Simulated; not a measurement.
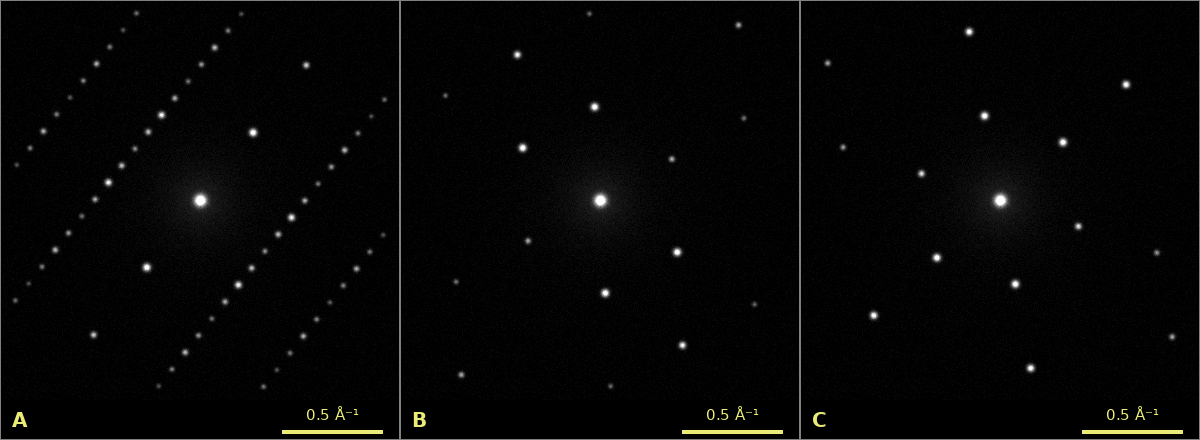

The patterns are kinematic simulations for 200 kV electrons (no multiple scattering; isotropic B = 0.5 Å²).

All three come from Pt, space group P6_3/mmc (No. 194), a = 2.79 Å, c = 9.32 Å (hexagonal axes). Structure: the end point of a relaxation with the program, DFT, PBE, plane waves (420 eV) with PAW, scalar-relativistic; the starting structure was generated, so it need not be a known form of this composition.

```json
{"atom": "Pt", "site": "2a", "symmetry": "-3m.", "x": "0.0000", "y": "0.0000", "z": "0.0000"}
{"atom": "Pt", "site": "2c", "symmetry": "-6m2", "x": "0.3333", "y": "0.6667", "z": "0.2500"}
```

Q: Assign the zone axes [100], [101], [201] to A, B and C.

A: A is [100]: rectangular net of 0 0 1 (itself extinct) at d = 9.32 Å and 0 1 0 at d = 2.42 Å, at 90.0°. B is [201]: centred rectangular net of 0 1 0 at d = 2.42 Å and 1 0 -2 at d = 2.15 Å, at 63.7°. C is [101]: centred rectangular net of 0 1 0 at d = 2.42 Å and 1 0 -1 at d = 2.34 Å, at 61.1°.

Cost: the PBE relaxation behind this (4 atoms in its input) took 74 s of wall time on one thread of Intel Xeon Platinum 8259CL (Skylake/Cascade Lake). The host was shared, so the time is rough. The program was a development build.
